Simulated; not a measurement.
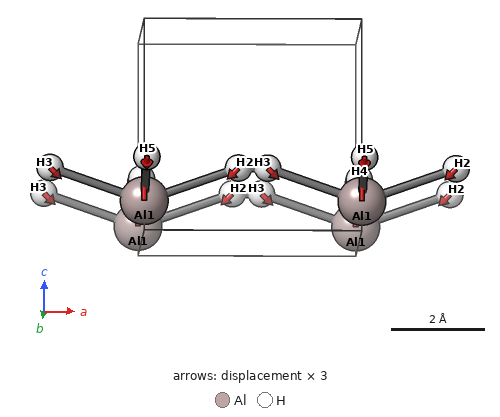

This is a relaxation of a crystal of AlH4 (a generated structure, set up in P4mm) (coarse preliminary run). The starting structure is drawn; red arrows show the displacements (the part carried along by the change of the cell is left out), 3 times their true length.

A ball-and-stick model of the cell of the calculation, seen from a free direction.

Method: DFT PBE, scalar-relativistic, plane waves, PAW. Settings: plane-wave cutoff 420 eV; k-point mesh 4 × 4 × 4; occupations gaussian; smearing width 0.1 eV; no spin polarisation; cell and atoms relaxed; force threshold 0.04 eV/Å; at most 70 steps.

### Which element moves most?

Aluminium: up to 0.35 Å, against 0.12 Å for hydrogen.

### What did the optimiser do to the structure, and how much energy did it gain?

The energy falls by 2.202 eV per cell of the calculation in 20 accepted moves (21 points after the start). The largest force component goes from 6.9 to 0.0087 eV/Å. The pressure goes from 5.50 to 0.01 GPa. At 1 point the geometry stayed and the basis and grid were re-selected for the new cell (energy shift of 2.1 meV per cell of the calculation at most each time). The atom that moves furthest relative to the cell is Al1 (0.35 Å along +c). Largest moves by element: Al 0.35 Å, H 0.12 Å. The drawn cell changes as follows: a = b 4.722 → 4.946 Å (+4.8 %), c 4.620 → 2.706 Å (−41.4 %); the volume changes by −35.7 %. Among the contacts that change: H2–H3 0.635 → 0.838 Å, Al1–H2 2.166 → 2.054 Å. The space group, which depends on the tolerance, stays P4mm (No. 99). The run took 56 s on 1 thread of Intel(R) Xeon(R) Processor @ 2.70GHz (shared host), peak memory 0.36 GiB.
